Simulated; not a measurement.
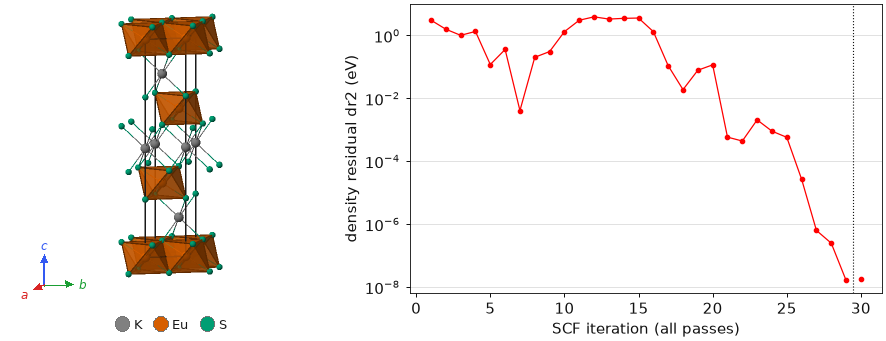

Beside the plot: the structure in its conventional cell.

The plot shows the SCF iterations of a calculation: density residual dr2. The dotted line parts a first SCF on fewer bands from the closing SCF on all bands, which starts from the first one's density.

KEuS₂ (4 atoms in the cell), run with an electronic-structure code.

```
crystal:
  lattice:
    - [2.101235331201, 1.2131487841, 7.2634304203]
    - [-2.101235331201, 1.2131487841, 7.2634304203]
    - [0.0, -2.426297568199, 7.2634304203]
  atoms:
    - { symbol: K, position: [0.5, 0.5, 0.5] }
    - { symbol: Eu, position: [0.0, 0.0, 0.0], spin: 6.0, spin_axis: [0, 0, 1] }
    - { symbol: S, position: [0.2659048294, 0.2659048294, 0.2659048294] }
    - { symbol: S, position: [0.7340951706, 0.7340951706, 0.7340951706] }
basis:
  ecutwfc: 420
  ecutrho_ratio: 4
kpoints:
  mp_grid: { grid: [6, 6, 6] }
hamiltonian:
  xc: pbe
  hubbard: { sites: [{ species: Eu, l: f, u_eff: 6.0 }] }
  pseudopotentials: { kind: paw_fr }
scf:
  occupations: { method: gaussian, width: 0.05 }
  initial_density: { chi_scale: 0.1 }
output:
  forces: true
  stress: true
  write_density: true
  write_potential: true
  elf: true
  volumetric_format: npy
magnetization:
  noncollinear: true
  spin_orbit: true
```

Run as:
```bash
dft run input.yaml --threads 2 --pin off --max-ram 2662MiB --backend cpu --events-out ev --progress --plain --runs-dir out
```

### Did the calculation converge?

It did not finish: the time limit cut it off after 30 iterations in all. There are 2 passes, of 29 and 1 iterations. The program keeps the magnetisation out of the quasi-Newton mixer until iteration 15 and then restarts the mixer with it.

### Read the residual at the first and at the last step drawn.

It starts near 3 and ends near 2 × 10⁻⁸ eV.

The run behind this (4 atoms in its input) was stopped at its time limit after 60 s of wall time on 2 threads of Intel Xeon 6975P-C (Granite Rapids), with a peak memory of 1 GiB. The host was shared with other jobs. The program was a development build.
